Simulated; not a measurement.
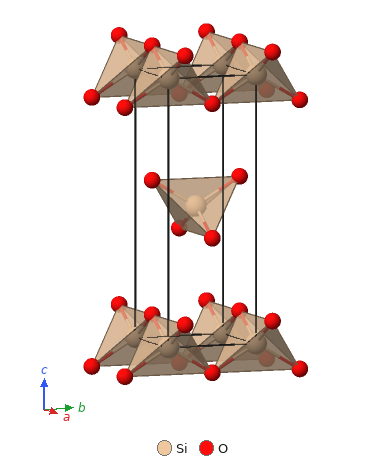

View slightly off an axis, drawn as a polyhedral model. Thin lines show the conventional unit cell, with boundary atoms drawn in all their periodic places. Some atoms of the next cells are drawn as well.

SiO2, space group P4_2/nmc (No. 137), a = 2.825 Å, b = 2.825 Å, c = 8.189 Å, α = 90.00°, β = 90.00°, γ = 90.00°. Starting structure: a structure type filled with these elements by a generator (whether the compound takes this form wasn't checked). Earlier steps of the study may have refined or changed the cell and positions. It was run through an electronic-structure code as a DFT input.

This one geometry was computed with an electronic-structure code (DFT, plane waves, PAW) at four levels of theory: HSE06, PBE, r2SCAN and PBE0. It was relaxed beforehand with r2SCAN.

Q: Which level gives the highest pressure at this volume, and what does that say about its equilibrium volume?

A: Highest: PBE (6.5 GPa), which points to the largest equilibrium volume. Lowest, with the smallest volume: HSE06 (0.0 GPa), r2SCAN (0.0 GPa) and PBE0 (-0.1 GPa). Levels within 0.5 GPa of each other can't be told apart.

Q: How does the band gap change with the level of theory?

A: PBE: a gap of 5.18 eV, indirect; r2SCAN: a gap of 5.93 eV, indirect; HSE06: a gap of 7.09 eV, indirect; PBE0: a gap of 7.86 eV, indirect.

Q: Collect the results in a table.

A:
| level | cutoff (eV) | k-mesh of the run's cell | gap (eV) | pressure (GPa) |
| --- | --- | --- | --- | --- |
| HSE06 | 420 | 6×6×2 | 7.09 | 0.0 |
| PBE | 420 | 10×10×4 | 5.18 | 6.5 |
| r2SCAN | 500 | 10×10×4 | 5.93 | 0.0 |
| PBE0 | 420 | 6×6×2 | 7.86 | -0.1 |

Gaps are taken on the k-mesh or band path of each run.

Wall time of the runs with 6 atoms in the input: PBE band structure, 2.7 s on 2 threads; r2SCAN single point, 4.8 s on 2 threads; PBE0 single point, 10 s on one NVIDIA H100 GPU, with 2 threads; HSE06 single point, 11 s on one NVIDIA H100 GPU, with 2 threads. They ran on 2 threads of AMD EPYC 7R13 (Zen 3), plus one NVIDIA H100 GPU for 2 of the runs. This isn't a like-for-like benchmark. The hosts were shared, and the program was a development build.
